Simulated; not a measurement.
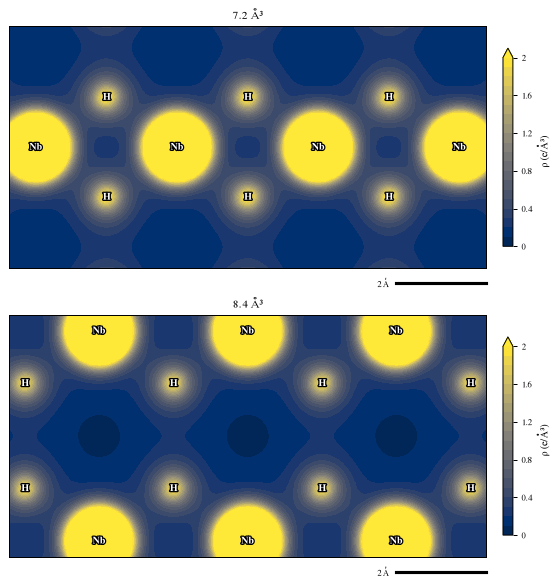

NbH2. The valence electron density of cells scaled evenly to different volumes (given per atom above each panel), on the (101̄) plane of each (indices in the axes of the cell below), at one length scale and on one colour scale.

A generated structure, not necessarily the stable one; computed without spin polarisation.

Level of theory: DFT PBE, scalar-relativistic, plane waves, PAW.

In a PAW calculation such maps are meaningful between the atoms, not at the nuclei.

The largest cell:

```
Nb H
1.0
     0.00000    2.32470    2.32470
     2.32470    0.00000    2.32470
     2.32470    2.32470    0.00000
Nb H
1 2
Direct
  0.00000 0.00000 0.00000
  0.25000 0.25000 0.25000
  0.75000 0.75000 0.75000
```

| volume (Å³/atom) | Nb–H contact in the plane (Å) | ρ at its midpoint (e/Å³) | pressure (GPa) | 
| --- | --- | --- | --- |
| 7.19 | 1.913 | 0.788 | 20.4 | 
| 7.90 | 1.975 | ? | ? | 
| 8.38 | 2.013 | 0.609 | −9.2 | 

Q: Estimate the missing row, and compare with the calculation.

A: Over the known rows ln ρ falls by 2.58 per Å of Nb–H distance (the line through the two), which gives 0.672 e/Å³ at 1.975 Å; the calculation gives 0.672 e/Å³. For the pressure, a straight line in volume between the neighbouring rows gives 2.7 GPa; the calculation gives 0.0, lower because pressure rises ever faster on compression.

Timing: 3 timed runs behind this (PBE single point; inputs of 3 atoms) took 2.1 to 24 s of wall time each, on one thread of AMD EPYC 7R43 (Zen 3). Launch command: `dft run input.yaml --threads 1 --pin off --max-ram 2560MiB --backend cpu --events-out ev --progress --plain --runs-dir out`. The hosts were shared with other jobs. The program was a development build.
